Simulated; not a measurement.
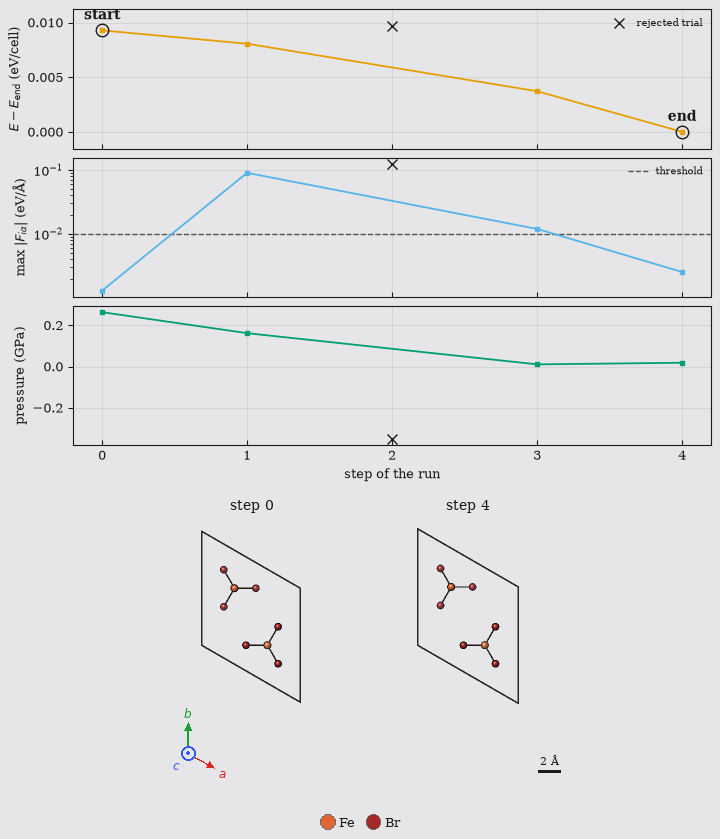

First and last geometry of a relaxation of a crystal of FeBr3 (built on the Ni3Sn (D0_19)_194 type), with the history of the run. Style: ball-and-stick. Shown: the cell of the calculation, along the c axis.

Case: Ni3Sn (D0_19) type (P6_3/mmc, No. 194).

Level of theory: DFT PBE, scalar-relativistic, plane waves, PAW. Set-up: plane-wave cutoff 420 eV; k-point mesh 6 × 6 × 12; occupations gaussian; smearing width 0.1 eV; collinear spin; cell and atoms relaxed; force threshold 0.01 eV/Å; at most 80 steps.

**Read the history and describe the run.**

The run was cut off at its time limit before the relaxation converged, so the last structure is only a point on the way. The energy falls by 9.3 meV per cell of the calculation in 3 accepted moves (4 points after the start). Largest force component: 0.0013 eV/Å at the start, 0.0025 eV/Å at the end. Pressure: 0.26 GPa at the start and 0.02 GPa at the end. The line search rejected the trial step at point 2 of the run, counted from 0. The largest moves relative to the cell, 0.047 Å, are those of Br atoms. Fe stays in place. The drawn cell changes as follows: a = b 10.483 → 10.712 Å (+2.2 %), c 3.304 → 3.333 Å (+0.9 %); the volume changes by +5.3 %. Near-neighbour distances that change, for instance: Br–Fe 2.569 → 2.576 Å. The space group stays P6_3/mmc (No. 194). Cost: 13 min on 1 thread of Arm Neoverse V2, on a shared host, peak memory 1.2 GiB.
